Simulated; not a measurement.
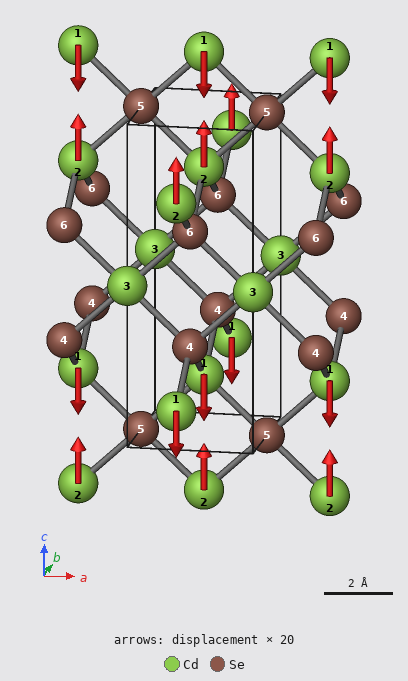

A relaxation of solid CdSe (a generated structure, set up in Pmmm) (coarse preliminary run). The starting structure is drawn; red arrows show the displacements (the part carried along by the change of the cell is left out), magnified 20 times.

Style: ball-and-stick. Shown: the cell of the calculation, slightly off an axis.

These are results of an electronic-structure code, DFT PBE, scalar-relativistic, plane waves, PAW, not measurements. (plane-wave cutoff 420 eV; k-point mesh 4 × 4 × 2; occupations gaussian; smearing width 0.1 eV; no spin polarisation; cell and atoms relaxed; force threshold 0.04 eV/Å; at most 70 steps)

**What happened in the run?**

Over 3 accepted moves (4 points after the start) the energy falls by 115 meV per atom. Largest force component: 0.41 eV/Å at the start, 0.013 eV/Å at the end. The pressure goes from 8.89 to 0.03 GPa. At 1 point the geometry stayed and the basis and grid were re-selected for the new cell (energy shift of 0.6 meV per atom at most each time). The largest moves relative to the cell, 0.072 Å, are those of Cd1 and Cd2. Cd1 goes along −c. Largest moves by element: Cd 0.072 Å, Se 0.004 Å. The volume changes by +15.3 %, with a 3.789 → 4.095 Å (+8.1 %), b 4.277 → 4.360 Å (+1.9 %), c 9.882 → 10.339 Å (+4.6 %). Some distances before and after: Cd3–Se4 2.586 → 2.751 Å, Cd1–Se5 2.586 → 2.706 Å, Cd1–Se4 2.568 → 2.683 Å. Bond angles that change, for instance: Cd1–Se5–Cd2 85.8° → 81.7°, Se5–Cd2–Se5 94.2° → 98.3°, Cd1–Se5–Cd1 94.2° → 98.3°. The space group stays Pmmm (No. 47).

Limits of the set-up: the k-point mesh may be coarse for a cell with partly filled bands.

Time and hardware: the PBE cell relaxation behind this (6 atoms in its input) took 53 s of wall time on one thread of Arm Neoverse V2, with a peak memory of 0.49 GiB. Launch command: `dft run input.yaml --threads 1 --pin off --max-ram 2560MiB --backend cpu --events-out ev --progress --plain --runs-dir out`. The host was shared, and the program was a development build.
